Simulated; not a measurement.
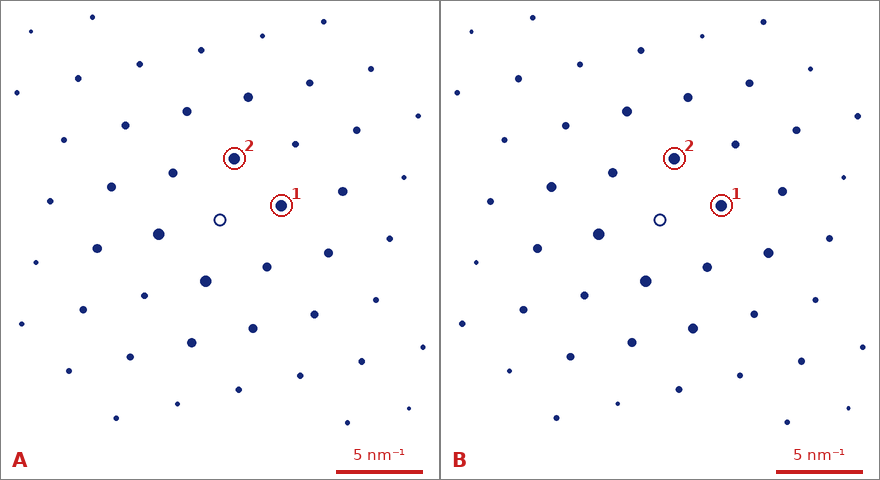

Kinematic electron diffraction patterns (200 kV, B = 0.5 Å², same scale) along [1-10] of the run's own cell, for the start and the end of one relaxation of CeVO4 with DFT, PAW plane waves, r2scan. k mesh 4×4×4. The start is a generated model structure, and the relaxation ends in the nearest stationary point of its symmetry, not necessarily the ground state. Spot 1 is -1 -1 2 and spot 2 is -1 -1 0 in both.

Start structure:

```yaml
crystal:
  lattice:
    - [-3.63869, 3.63869, 3.21332]
    - [3.63869, -3.63869, 3.21332]
    - [3.63869, 3.63869, -3.21332]
  atoms:
    - { symbol: V, position: [0.50000, 0.50000, 0.00000] }
    - { symbol: V, position: [0.25000, 0.75000, 0.50000] }
    - { symbol: Ce, position: [0.00000, 0.00000, 0.00000] }
    - { symbol: Ce, position: [0.75000, 0.25000, 0.50000] }
    - { symbol: O, position: [0.54000, 0.35000, 0.19000] }
    - { symbol: O, position: [0.10000, 0.41000, 0.31000] }
    - { symbol: O, position: [0.16000, 0.35000, 0.81000] }
    - { symbol: O, position: [0.10000, 0.79000, 0.69000] }
    - { symbol: O, position: [0.21000, 0.90000, 0.31000] }
    - { symbol: O, position: [0.65000, 0.46000, 0.81000] }
    - { symbol: O, position: [0.59000, 0.90000, 0.69000] }
    - { symbol: O, position: [0.65000, 0.84000, 0.19000] }
```

Which pattern belongs to the start structure, and which to the relaxed one?

A is the start: its cell gives d(1) = 2.726 Å, d(2) = 2.726 Å and an angle of 64.0°. The spot positions hardly differ, so the intensities decide: those computed from the start structure match A, and B is the relaxed structure.

Name reflections whose intensity changes strongly on relaxation.

2 2 -2 goes from 11 to 25 % of the strongest spot.

Summarise the relaxation behind the change.

The volume changed by +0.6 % to 14.27 Å³ an atom; with the mean shift removed, the atoms moved by up to 0.15 Å relative to the cell; the space group stayed I4_1/amd (No. 141); the free energy fell by 57 meV an atom. Relaxed cell: a = 6.079 Å, b = 6.079 Å, c = 6.079 Å, α = 106.31°, β = 106.31°, γ = 116.00°.

Timing: the run behind this (12 atoms in its input) took 2.5 min (wall time) on 2 threads of Arm Neoverse V1, with a peak memory of 0.99 GiB. Command: `dft run input.yaml --threads 2 --pin off --max-ram 2560MiB --backend cpu --events-out ev --progress --plain --runs-dir out`. The host was shared, so the time is rough. The program was a development build.
